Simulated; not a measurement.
System: LaCoO₃, space group Pm-3m (No. 221), 10 atoms in the cell, a structure borrowed from another compound.

Space group Pm-3m (No. 221). a = 3.903 Å, b = 3.903 Å, c = 3.903 Å, α = 90.00°, β = 90.00°, γ = 90.00°
| atom | site | symmetry | x | y | z |
| --- | --- | --- | --- | --- | --- |
| Co | 1a | m-3m | 0.0000 | 0.0000 | 0.0000 |
| O | 3d | 4/mm.m | 0.5000 | 0.0000 | 0.0000 |
| La | 1b | m-3m | 0.5000 | 0.5000 | 0.5000 |

Level of theory: DFT with PBE, PAW plane waves, spin-polarised, 5×5×3 k mesh, 420 eV cutoff, Fermi-Dirac smearing of 0.041 eV.

What Bader charges does it give?

The Bader charges are La +2.10 e, Co +1.38 e and O −1.16 e. Summed over the cell, La gives up most (4.2 e) and O takes most (7.0 e). The largest moments sit on Co, up to 1.4 μB, 1 up and 1 down; the cell's net moment is 0.9 μB.

This magnetic state lies 15 meV an atom above the lowest one found. The structure was built from a prototype or by substitution, so it need not be a known phase. The atoms aren't at rest in this cell (largest force 0.4 eV/Å), so the relaxed material can differ. The cell is at −9 GPa in this functional.

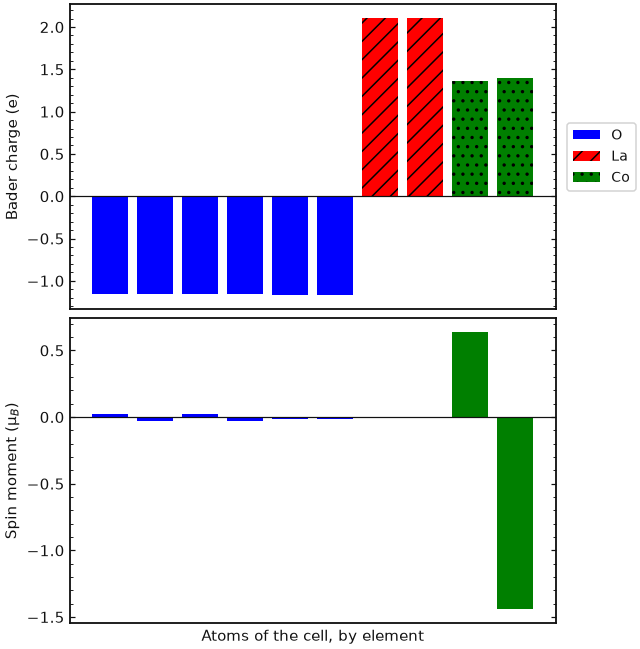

Bader charges of the atoms (positive: electrons lost), with their spin moments below.

Cost: the run behind this (10 atoms in its input) needed 51 s on 2 threads (processor not recorded). The program was a development build.
